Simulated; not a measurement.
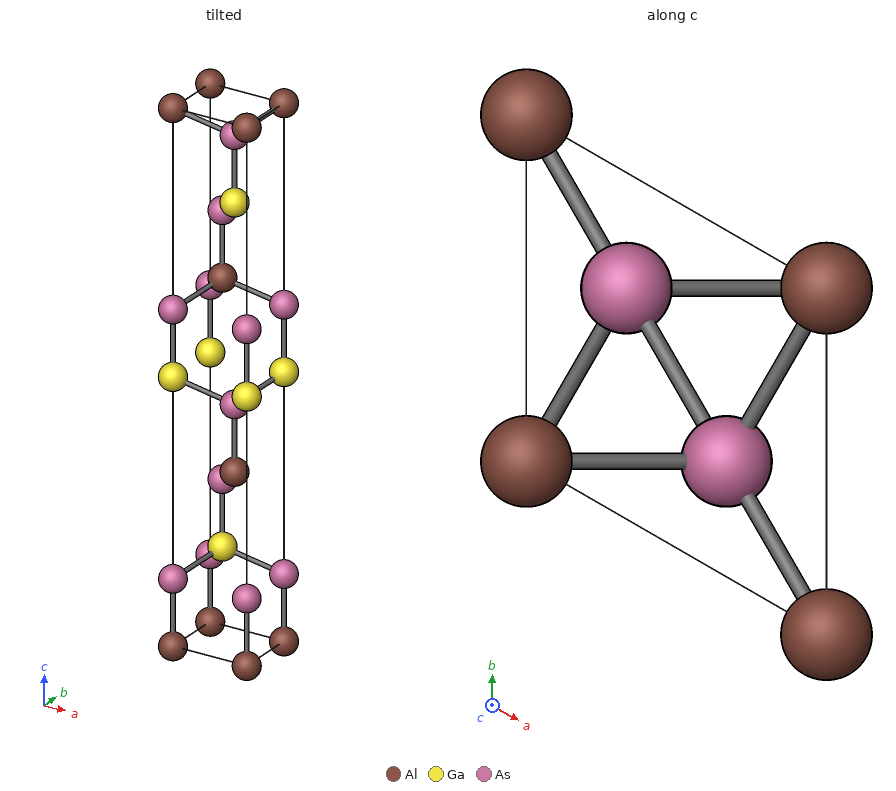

This ball-and-stick model is shown slightly off an axis and along the c axis. Lines trace the edges of the conventional unit cell.

AlGaAs₂, space group R3m (No. 160), a = 4.013 Å, b = 4.013 Å, c = 19.637 Å, α = 90.00°, β = 90.00°, γ = 120.00°. Source of the structure: a structure type filled with these elements by a generator (whether the compound takes this form wasn't checked). Earlier steps of the study, as a rule a relaxation of our own, may have changed the cell and positions, so they can lie some per cent off the listed ones. A calculation with the program used it as input.

This one geometry was computed with an electronic-structure code (DFT, plane waves, PAW) at three levels of theory: PBE with spin-orbit coupling, PBE and r2SCAN. It was relaxed beforehand with r2SCAN.

Q: Which level gives the highest pressure at this volume, and what does that say about its equilibrium volume?

A: Highest: PBE with spin-orbit coupling (2.3 GPa) and PBE (2.3 GPa), which points to the largest equilibrium volume. Lowest, with the smallest volume: r2SCAN (0.0 GPa). Levels within 0.5 GPa of each other can't be told apart.

Q: How does the band gap change with the level of theory?

A: PBE with spin-orbit coupling: a gap of 0.78 eV, direct; PBE: a gap of 0.88 eV, direct; r2SCAN: a gap of 1.34 eV, direct.

Q: Collect the results in a table.

A:
| level | cutoff (eV) | k-mesh of the run's cell | gap (eV) | pressure (GPa) |
| --- | --- | --- | --- | --- |
| PBE with spin-orbit coupling | 420 | 8×8×8 | 0.78 | 2.3 |
| PBE | 420 | 8×8×8 | 0.88 | 2.3 |
| r2SCAN | 500 | 8×8×8 | 1.34 | 0.0 |

Gaps are taken on the k-mesh or band path of each run.

Timing: 3 timed runs behind this (inputs of 4 atoms) needed 14 to 59 s of wall time each, on 2 threads of Arm Neoverse V1. Among them: PBE band structure, 14 s; r2SCAN single point, 25 s. Launch command: `dft run input.yaml --threads 2 --pin off --max-ram 2211MiB --backend cpu --events-out ev --progress --plain --runs-dir out`. This isn't a like-for-like benchmark. The hosts were shared with other jobs. The program was a development build.
